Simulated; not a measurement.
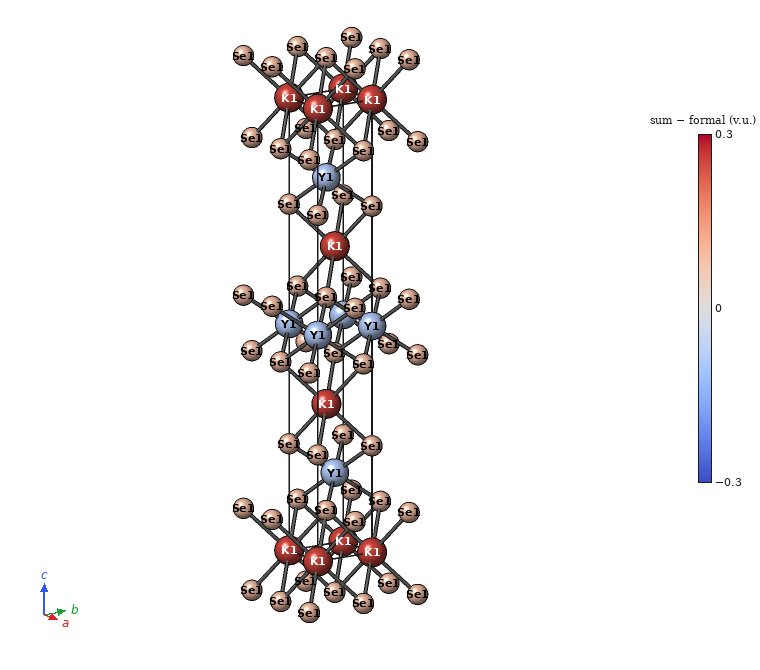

Atoms of KYSe$_{2}$ (R-3m, No. 166) coloured by their computed bond-valence sum less the size of their formal valence (view slightly off an axis).

Bond valence s = exp((R0 − d)/b), R0 fitted to published crystal structures with b = 0.37 Å; R0 in Å: K+–Se 2.719; Y3+–Se 2.622.

Origin of the cell: the input geometry of an electronic-structure calculation (not necessarily at equilibrium); the starting structure was generated, so it need not be a known form of this composition.

```
K Y Se
1.0
     4.20027    0.00000    0.00000
    -2.10014    3.63754    0.00000
     0.00000    0.00000   22.83118
K Y Se
3 3 6
Direct
  0.00000 0.00000 0.00000
  0.66667 0.33333 0.33333
  0.33333 0.66667 0.66667
  0.66667 0.33333 0.83333
  0.33333 0.66667 0.16667
  0.00000 0.00000 0.50000
  0.33333 0.66667 0.90209
  0.00000 0.00000 0.76457
  0.00000 0.00000 0.23543
  0.66667 0.33333 0.09791
  0.66667 0.33333 0.56876
  0.33333 0.66667 0.43124
```

Site labels: K1 at 0.000, 0.000, 0.000; Y1 at 0.667, 0.333, 0.833; Se1 at 0.333, 0.667, 0.902.

Which site departs most from its formal valence?

Answer. K1, whose sum is 1.25 against 1: it is overbonded, its bonds being short for the ion.

Give the sums of all sites.

Answer.
```csv
site,"x, y, z",formal valence,bond-valence sum,difference
K1,"0.000, 0.000, 0.000",+1,1.25,0.25
Y1,"0.667, 0.333, 0.833",+3,2.92,-0.08
Se1,"0.333, 0.667, 0.902",−2,2.09,0.09
```

Is the structure strained by this measure?

Answer. The global instability index (root mean square of the differences over all atoms) is 0.15 v.u.: moderate strain, common in real structures. The cell was not relaxed for this table, and a volume that is off by a few per cent shifts all sums together.

Cost: the PBE single point behind this (4 atoms in its input) took 1.7 s (wall time) on 4 threads (processor not recorded). The command was `dft run input.yaml --threads 4 --pin off --max-ram 3686MiB --backend cpu --events-out ev --progress --plain --runs-dir out`. The program was a development build.
